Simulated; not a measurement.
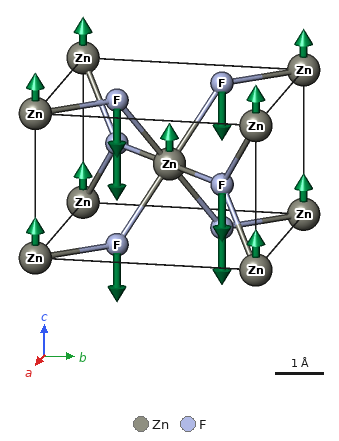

Lattice vibrations of solid ZnF₂ (a generated structure), at the zone centre. The optical levels lie at 72, 114, 160 (×2), 221 (×2), 225 (×2), 239, 272, 306, 331, 345 (×2), 480 cm⁻¹. One mode is drawn. Displacements are drawn as green arrows; their common scale and sign are arbitrary. Style: ball-and-stick. Shown: the cell of the calculation, slightly off an axis.

Method: DFT PBE, scalar-relativistic, plane waves, PAW. (plane-wave cutoff 420 eV; k-point mesh 6 × 6 × 8; occupations fixed; no spin polarisation)

Frequencies are those without the non-analytic (LO–TO) term.

**Which of these frequencies is the drawn mode's?**

The level at 272 cm⁻¹. This is the A₂u mode, optical level 7 of 11, counted from below, infrared-active by symmetry. The F sublattice moves against the Zn sublattice, along c; it stretches short F–Zn bonds (2.07 Å); the kinetic energy is shared as F 63 %, Zn 37 %. Its infrared intensity is 12 (D/Å)²/amu.

Timing: the PBE phonon run behind this took 25 min of wall time on one thread of Intel Xeon at 2.5 GHz (Skylake/Cascade Lake), with a peak memory of 1.6 GiB. The host was shared, and the program was a development build.
